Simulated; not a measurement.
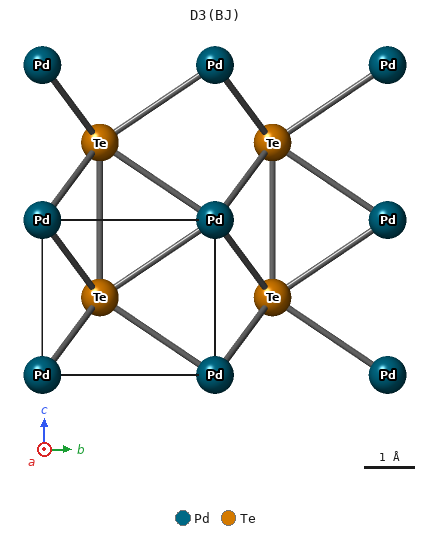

A crystal of TePd (a generated structure, set up in P-6m2), relaxed (cell and atoms) with several dispersion corrections. The picture shows the result with D3(BJ). The picture is a ball-and-stick view of the cell of the calculation, repeated 1 × 2 × 2 with one cell outlined, seen along the a axis.

Computed with an electronic-structure code: r2SCAN, built-in PAW. Settings: plane-wave cutoff 500 eV; k-point mesh 8 × 8 × 7; occupations fermi-dirac; smearing width 0.05 eV; no spin polarisation; cell and atoms relaxed; force threshold 0.01 eV/Å.

| dispersion correction | volume (Å³/atom) | a (Å) | c (Å) |
| --- | --- | --- | --- |
| D3(BJ) | 22.174 | 4.038 | 3.140 |
| rVV10 | ? | ? | ? |
| D4 | 22.346 | 4.053 | 3.142 |
| D3(BJ)-ATM | 22.320 | 4.052 | 3.140 |
| none | 22.619 | 4.076 | 3.144 |

Q: Fill in the missing row.

A: With rVV10 the volume falls between D3(BJ) (22.174) and D3(BJ)-ATM (22.320). The calculation gives 22.261 Å³/atom (a = 4.040 Å, c = 3.149 Å). In order of volume: D3(BJ) < rVV10 < D3(BJ)-ATM < D4 < none; the spread is 2.0 %.

Each member starts from this one structure; whether another phase lies lower wasn't checked.

Run times: 5 timed runs behind this (inputs of 2 atoms) took 77 s to 1.7 min of wall time each (median 80 s), on 2 threads of Arm Neoverse V1. For example: r2SCAN cell relaxation, 77 s; r2SCAN+D3(BJ) cell relaxation, 77 s; r2SCAN+D4 cell relaxation, 80 s. Each time covers all that its run computed. The hosts were shared, and the program was a development build.
